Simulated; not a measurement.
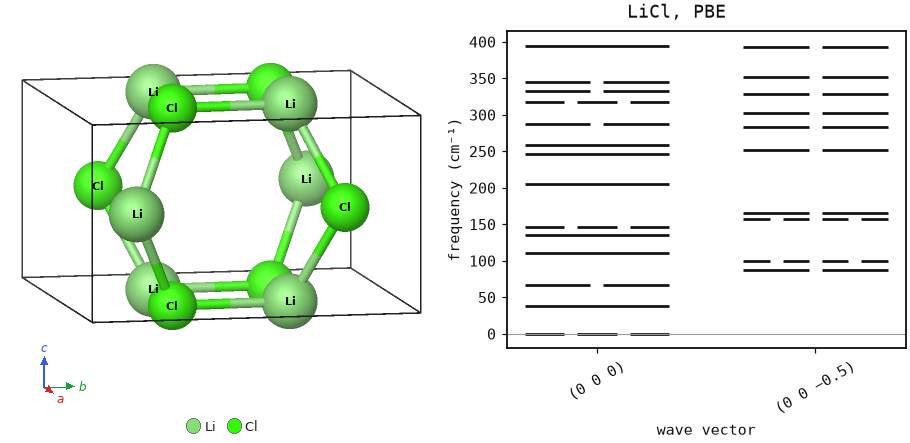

The picture above shows the phonon frequencies at several wave vectors (in fractions of the reciprocal vectors of the given cell) for LiCl, space group P4_2/mnm (No. 136) (cell built by us, not taken from a database). Imaginary frequencies are drawn as negative. The cell is drawn beside the plot.

Structure:
```
CELL_PARAMETERS angstrom
6.65576 0.00000 0.00000
0.00000 6.65576 0.00000
0.00000 0.00000 3.95095
ATOMIC_POSITIONS crystal
Li 0.67096 0.67096 0.00000
Li 0.82904 0.17096 0.50000
Li 0.32904 0.32904 0.00000
Li 0.17096 0.82904 0.50000
Cl 0.80983 0.80983 0.50000
Cl 0.69017 0.30983 0.00000
Cl 0.19017 0.19017 0.50000
Cl 0.30983 0.69017 0.00000
```

Computed with an electronic-structure code: harmonic phonon frequencies at the irreducible points of a q mesh with atoms at rest in the given cell, q in fractions of the reciprocal cell vectors, no long-range term at q = 0, imaginary frequencies are negative, the first points where there are many; plane waves with PAW datasets. Level: PBE, no spin polarisation.

- wave cutoff: 420 eV
- k mesh: 4×4×6
- occupations: fixed
- pressure: 0 GPa
- phonon method: linear response
- q mesh: 1×1×2

> What do the frequencies say about stability?

No frequency is imaginary, so the structure is stable to these displacements at the wave vectors computed.

> Where does the highest mode lie?

The highest mode among the wave vectors computed lies at 394.6 cm⁻¹, at (0 0 0) (at the zone centre itself the field of polar modes is left out).

Run time: the PBE phonon run behind this needed 5.3 min of wall time on one thread of Arm Neoverse V1, with a peak memory of 1.2 GiB. Command: `dft run input.yaml --threads 1 --pin off --max-ram 2560MiB --backend cpu --events-out ev --progress --plain --runs-dir out`. The host was shared, so the time is rough. The program was a development build.
